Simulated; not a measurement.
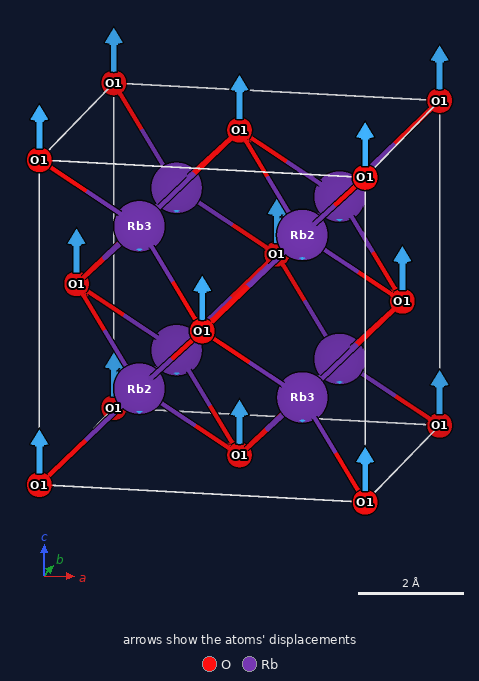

One vibrational mode of a crystal of Rb2O (a generated structure) at a fixed volume at the zone centre. The blue arrows give the relative displacements of the atoms. Style: ball-and-stick. Shown: the conventional cell (4 times the calculation's cell), from a free direction. Lengths and directions refer to the drawn axes.

Computed with an electronic-structure code, DFT LDA, scalar-relativistic, plane waves, PAW.

The input:
```yaml
crystal:
  lattice:
    - [0.0, 3.2094, 3.2094]
    - [3.2094, 0.0, 3.2094]
    - [3.2094, 3.2094, 0.0]
  atoms:
    - { symbol: O, position: [0.0, 0.0, 0.0] }
    - { symbol: Rb, position: [0.25, 0.25, 0.25] }
    - { symbol: Rb, position: [0.75, 0.75, 0.75] }
basis:
  ecutwfc: 420
kpoints:
  mp_grid: { grid: [8, 8, 8] }
hamiltonian:
  xc: lda
scf:
  occupations: { method: fixed }
output:
  eigenvalues: true
phonons:
  method: dfpt
  dielectric: true
  rigid_motions: translations
  eigenvectors: true
```

Command:
```bash
dft run input.yaml --threads 1 --pin off --max-ram 1228MiB --backend cpu --events-out ev --progress --plain --runs-dir out
```

Frequencies are those without the non-analytic (LO–TO) term.

Question: Give the symmetry, activity and frequency of this mode.

Answer: This is the T₁u mode (triply degenerate; one member of the set is drawn) at 27.9 meV, the highest optical level, infrared-active by symmetry. The O sublattice moves against the Rb sublattice, along c; the kinetic energy is shared as O 91 %, Rb 9 %. Its infrared intensity is 22 (D/Å)²/amu for the set. The value is the transverse one; the longitudinal partner lies at 338 cm⁻¹.

Cost: the LDA phonon run behind this took 2.3 min of wall time on one thread (processor not recorded). The program was a development build.
